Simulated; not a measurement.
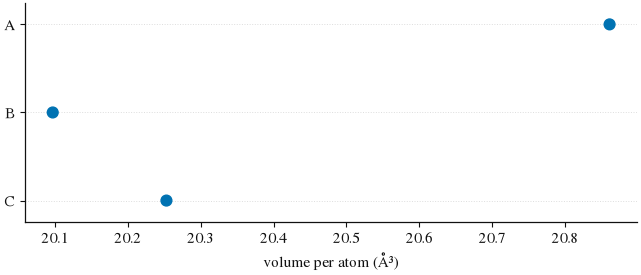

The plot gives the computed volume per atom by functional for GaP. The labels are replaced by letters. In alphabetical order the cases are: PBE; PBEsol; r2SCAN.

Calculation: relaxed lattice of one prototype by several density functionals, zero stress, symmetry kept, spin-unpolarised plane waves.

prototype wurtzite; atoms in cell 4; periodic directions 3.

**Which letter stands for which functional?**

A: PBE (20.9 Å³); B: PBEsol (20.1 Å³); C: r2SCAN (20.3 Å³).

Wall times with 4 atoms in the input: PBEsol relaxation, 21 s; PBE relaxation, 33 s; r2SCAN relaxation, 39 s. They ran on 2 threads (processor not recorded). Each time covers all that its run computed. The program was a development build.
